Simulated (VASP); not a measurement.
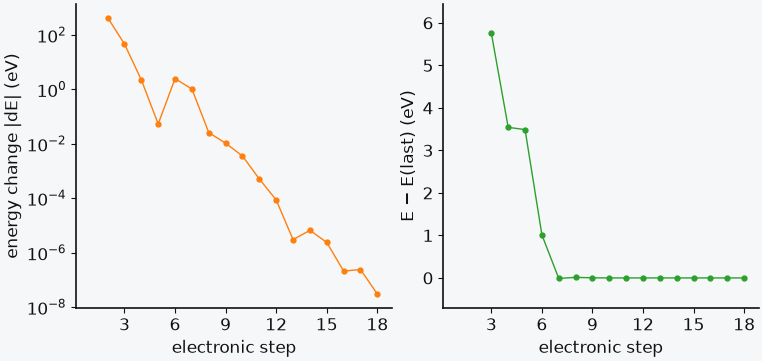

The plot shows the electronic steps of a calculation: energy change |dE|, free energy less its last value. The first two energies lie far off the scale and aren't drawn.

SrTiO₃ (5 atoms in the cell), run with VASP.

INCAR
```
ENCUT = 520.000000
SIGMA = 0.020000
EDIFF = 1.00e-07
GGA = PE
PREC = Accurate
IBRION = -1
ISIF = 2
ISMEAR = -1
NBANDS = 28
NSW = 0
LASPH = .TRUE.
LCHARG = .FALSE.
LWAVE = .FALSE.
LREAL = .FALSE.
ISPIN = 2
MAGMOM = -3 -3 -3 3 -3
NELM = 69
```

KPOINTS
```
KPOINTS created by Atomic Simulation Environment
0
Gamma
6 6 6
0 0 0
```

POSCAR
```
Sr Ti O
 1.0000000000000000
     3.9459200166000001    0.0000000000000000    0.0000000000000000
     0.0000000000000000    3.9459200166000001    0.0000000000000000
     0.0000000000000000    0.0000000000000000    3.8839062165999998
 Sr  Ti  O
   1   1   3
Cartesian
  0.0000000000000000  0.0000000000000000  0.0000000000000000
  1.9729600083000001  1.9729600083000001  1.9419531082999999
  1.9729600083000001  1.9729600083000001  0.0000000000000000
  1.9729600083000001  0.0000000000000000  1.9419531082999999
  0.0000000000000000  1.9729600083000001  1.9419531082999999
```

**How did this run end?**

The run converged; it took 18 steps. The energy change falls unevenly and jumps up by a factor of two or more twice on the way down, most sharply at step 6 (by a factor of about 50). The jump at step 6 comes where the charge density, held fixed for the first 5 steps, starts to be updated.

Timing: the VASP run behind this (5 atoms in its input) took 3.6 min of wall time on one MPI rank of Intel Xeon Platinum 8488C. Command: `mpirun -np 1 vasp_std`. The host was shared, so the time is rough.
